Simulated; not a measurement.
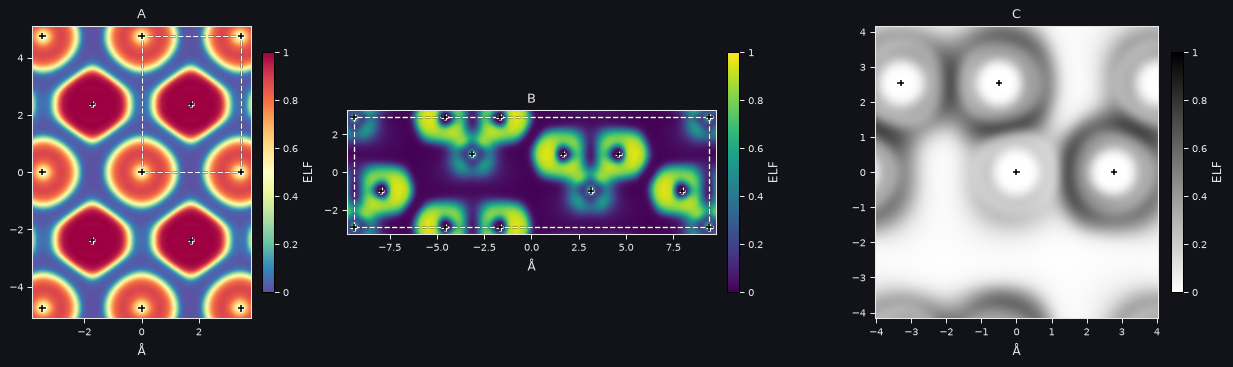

The electron localisation function of 3 systems, each on a plane through atoms (crosses mark nuclei in the plane).

These are results of DFT, r2SCAN, plane waves, PAW, not measurements.

System 1: SiS2, the (110) plane of the conventional cell. Space group R3m; started from the 3R (MoS2) bulk prototype, which need not be the ambient phase; changed on purpose from its base cell (hydrostatic strain +4.4%); computed pressure about −6 GPa in this cell.

```
Si S
1.0
     3.36753    0.00000    0.00000
    -1.68376    2.91636    0.00000
     0.00000    0.00000   18.81773
Si S
3 6
Cartesian
  0.0000 0.0000 0.0000
  1.6838 0.9721 6.2725
  0.0000 1.9443 12.5452
  0.0000 1.9443 1.4563
  0.0000 0.0000 7.7290
  1.6838 0.9721 14.0015
  0.0000 0.0000 4.8162
  1.6838 0.9721 11.0887
  0.0000 1.9443 17.3614
```

System 2: ZnSnSb2, the (110) plane of the conventional cell. Space group P3m1; started from the II-IV-V2 ordering on wurtzite lattice prototype, which need not be the ambient phase; changed on purpose from its base cell (epitaxial xy strain -1.0%).

System 3: KH, the (110) plane of the conventional cell. Space group P4/mmm; started from the CsCl prototype, which need not be the ambient phase; changed on purpose from its base cell (uniaxial z strain +3.0%).

> Which map belongs to which system?

Panel A is system 3, KH: the plane holds K and H. K–H (2.94 Å): the ELF climbs to about 1 towards the hydrogen. Panel B is system 1, SiS2: the plane holds Si and S. Si–S (2.43 Å): the ELF peaks at about 0.90 between the atoms. Panel C is system 2, ZnSnSb2: the plane holds Zn, Sn and Sb. Zn–Sb (2.59 Å): the ELF peaks at about 0.65 between the atoms.

Timing: 3 timed runs behind this (r2SCAN single point; inputs of 2 to 4 atoms) needed 9.9 to 19 s of wall time each, on 2 to 4 threads (processor not recorded). Launch command of the longest: `dft run input.yaml --threads 2 --pin off --max-ram 2211MiB --backend cpu --events-out ev --progress --plain --runs-dir out`. The program was a development build.
